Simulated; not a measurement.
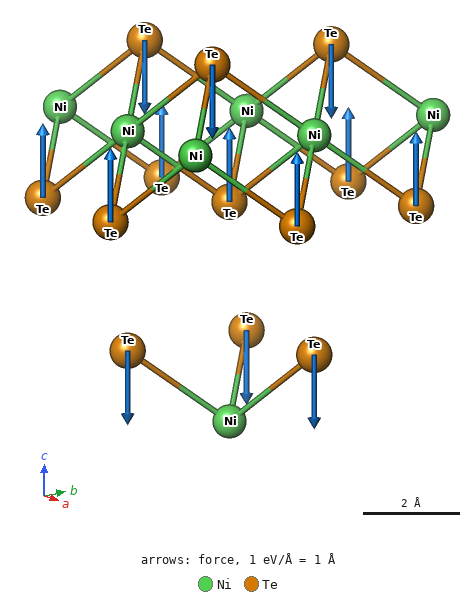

Starting geometry of solid NiTe$_{2}$ (built on the CdCl2 (3R octahedral) bulk type) with the computed forces as blue arrows. Style: ball-and-stick. Shown: the atoms within 5.0 Å of the atom that moves most (axes of the conventional cell (3 times the calculation's cell)), slightly off an axis. Lengths and directions refer to the drawn axes.

All numbers below come from an electronic-structure code, DFT, PBEsol, plane waves, PAW. (plane-wave cutoff 420 eV; k-point mesh 6 × 6 × 6; occupations fermi dirac; smearing width 0.03 eV; no spin polarisation; cell and atoms relaxed; force threshold 0.01 eV/Å; at most 120 steps)

Is this structure relaxed? If not, where do the atoms go?

It isn't relaxed: the largest force vector, on Te atoms, is 1.58 eV/Å. The atoms end up moving mostly along the starting forces (cosine between the two patterns 1.00). The largest moves relative to the cell, 0.089 Å, are those of Te atoms. Ni stays in place. Cell: a = b 3.955 → 3.729 Å (−5.7 %), c 18.741 → 16.876 Å (−10.0 %). Volume −20.0 %. Near-neighbour distances that change, for instance: Te–Te 3.943 → 3.465 Å, Ni–Te 2.792 → 2.545 Å. Bond angles that change, for instance: Te–Ni–Te 90.2° → 94.2°, Te–Ni–Te 89.8° → 85.8°, Ni–Te–Ni 90.2° → 94.2°. The space group stays R-3m (No. 166). After 6 accepted moves (7 points after the start) the energy has fallen by 341 meV per atom. The largest force component goes from 1.6 to 0.0047 eV/Å. The pressure goes from −12.47 to −0.01 GPa. The SCF was repeated once at an unchanged geometry on a basis and grid sized afresh for the cell, which shifted the energy by 1.0 meV per atom at most.

Timing: the PBEsol relaxation behind this (3 atoms in its input) needed 73 s of wall time on 2 threads of Intel Xeon at 2.5 GHz (Skylake/Cascade Lake), with a peak memory of 0.46 GiB. Launch command: `dft run input.yaml --threads 2 --pin off --max-ram 2211MiB --backend cpu --events-out ev --progress --plain --runs-dir out`. The host was shared, and the program was a development build.
